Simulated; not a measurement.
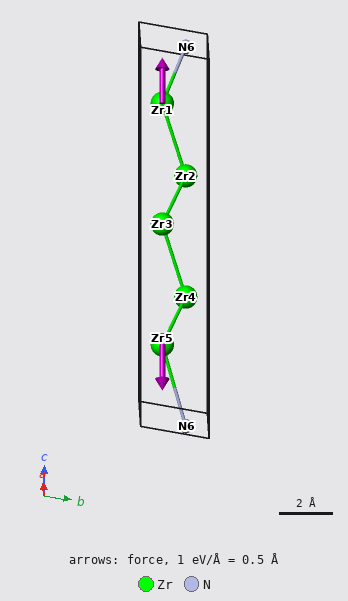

Starting geometry of a crystal of Zr5N (a generated structure, set up in P-6m2) (coarse preliminary run) with the computed forces as purple arrows. The picture is a ball-and-stick view of the cell of the calculation, seen from a free direction.

Theory: DFT PBE, scalar-relativistic, plane waves, PAW. (plane-wave cutoff 420 eV; k-point mesh 6 × 6 × 1; occupations gaussian; smearing width 0.1 eV; no spin polarisation; cell and atoms relaxed; force threshold 0.04 eV/Å; at most 70 steps)

What follows when this structure is relaxed?

It isn't relaxed: the largest force vector, on Zr atoms, is 3.65 eV/Å. The atoms end up moving mostly along the starting forces (cosine between the two patterns 0.91). The energy falls by 1510 meV per atom in 8 accepted moves (9 points after the start). Largest force component: 3.7 eV/Å at the start, 0.022 eV/Å at the end. Pressure: 16.25 GPa at the start and 0.07 GPa at the end. The SCF was repeated once at an unchanged geometry on a basis and grid sized afresh for the cell, which shifted the energy by 2.3 meV per atom at most. The largest moves relative to the cell, 1.01 Å, are those of Zr1 and Zr5. Zr1 goes along +c. N stays in place. The drawn cell changes as follows: a = b 2.951 → 3.176 Å (+7.6 %), c 15.145 → 13.577 Å (−10.4 %); the volume changes by +3.8 %. Among the contacts that change: Zr1–Zr5 5.500 → 2.919 Å, Zr1–N6 3.235 → 2.344 Å, Zr1–Zr2 2.945 → 3.257 Å, Zr2–Zr3 2.960 → 3.212 Å. New near contacts form: Zr1–Zr5 (5.50 → 2.92 Å). The space group stays P-6m2 (No. 187). The run took 29 s on 1 thread of Intel(R) Xeon(R) Platinum 8375C CPU @ 2.90GHz (Ice Lake), with other jobs on the host, peak memory 0.41 GiB.
